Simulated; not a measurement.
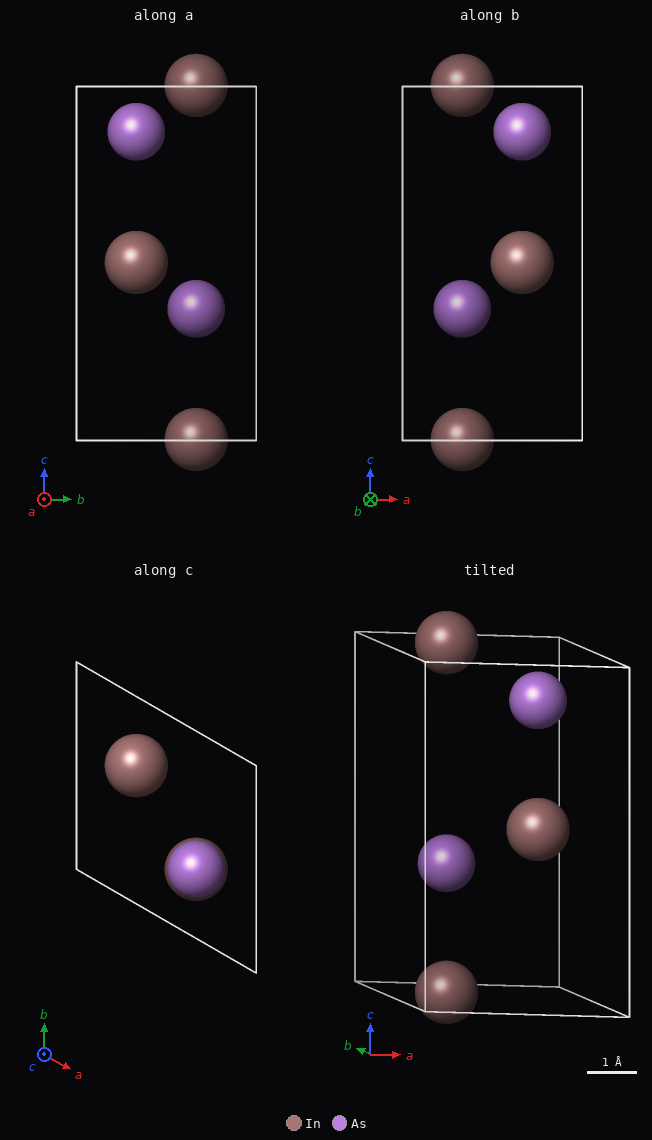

Drawn in the spheres-only manner and seen along the a axis, along the b axis, along the c axis and slightly off an axis. The parallelepiped is the conventional unit cell.

Lattice parameters: a = 4.3121 Å, b = 4.3121 Å, c = 7.3623 Å, α = 90.000°, β = 90.000°, γ = 120.000°.

### Transcribe the picture into a CIF with its space group and independent sites, with free fractional coordinates to two decimals.

```cif
data_structure
_symmetry_space_group_name_H-M 'P 63 m c'
_symmetry_Int_Tables_number 186
_cell_length_a 4.3121
_cell_length_b 4.3121
_cell_length_c 7.3623
_cell_angle_alpha 90.000
_cell_angle_beta 90.000
_cell_angle_gamma 120.000
_cell_volume 118.55
loop_
_atom_site_label
_atom_site_type_symbol
_atom_site_symmetry_multiplicity
_atom_site_Wyckoff_symbol
_atom_site_fract_x
_atom_site_fract_y
_atom_site_fract_z
_atom_site_occupancy
In1 In 2 b 0.3333 0.6667 0.00 1
As1 As 2 b 0.3333 0.6667 0.37 1
```

The structure comes from a structure type filled with these elements by a generator (whether the compound takes this form wasn't checked). The cell was then strained or its atoms displaced on purpose. A calculation with the program used it as input.

Run time: the run behind this (4 atoms in its input) took 9 s of wall time on one NVIDIA H100 GPU, with 2 threads of AMD EPYC 7R13 (Zen 3). The host was shared, and the program was a development build.
